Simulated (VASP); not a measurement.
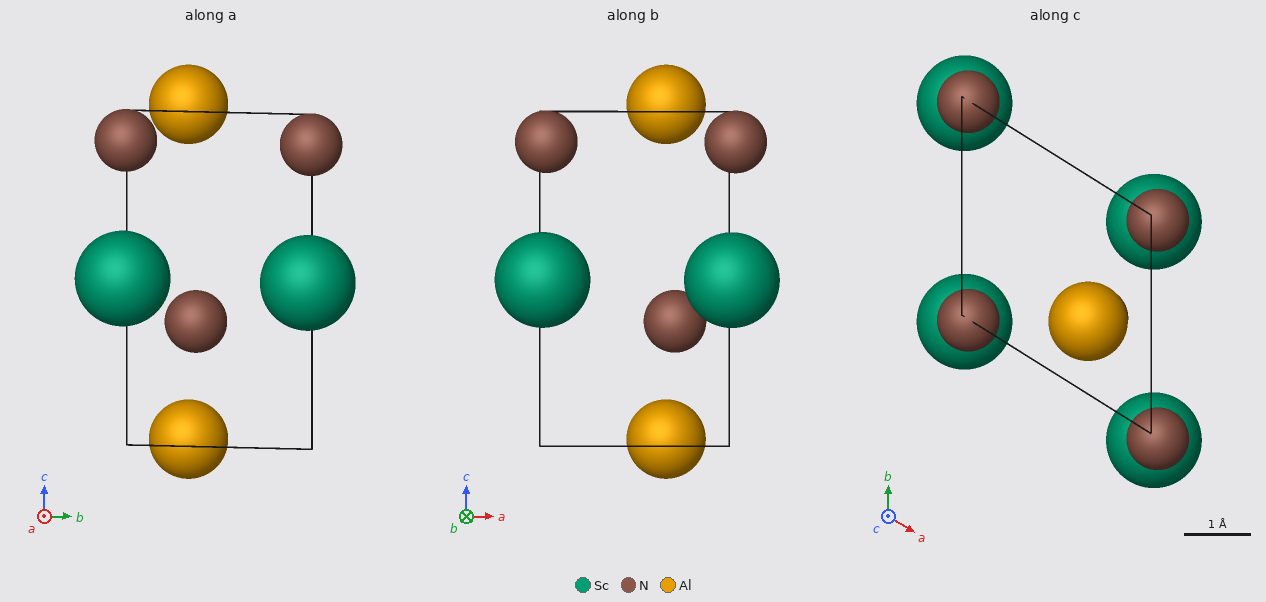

The crystal in a spheres-only representation, seen along the a axis, along the b axis and along the c axis. Atoms at the boundary of the unit cell (the box) are drawn once for each face, edge or corner they touch.

Lattice parameters: a = 3.412 Å, b = 3.337 Å, c = 5.112 Å, α = 91.56°, β = 89.23°, γ = 122.05°. Put a along x and b in the xy plane.

Give the structure in the form of a POSCAR file, with free fractional coordinates to two decimals.

```
Sc N Al
1.0
     3.412    0.000    0.000
    -1.771    2.829    0.000
     0.069   -0.122    5.110
Sc N Al
1 2 1
Direct
  0.01 0.98 0.50
  0.03 0.00 0.91
  0.71 0.37 0.37
  0.67 0.33 0.02
```

Starting structure: a structure type filled with these elements by a generator (whether the compound takes this form wasn't checked). Earlier steps of the study may have refined or changed the cell and positions. It went into a calculation with VASP.

At this level of theory the cell isn't at rest (compressed, at 10 GPa and force components up to 4.5 eV/Å), so its distances can differ from those at equilibrium, the more so the softer the solid.

Run time: the PBE single point behind this (4 atoms in its input) took 2.7 min of wall time on one MPI rank of Intel Xeon Platinum 8488C. The command was `mpirun -np 1 vasp_std`. The host was shared with other jobs, which can slow a run.
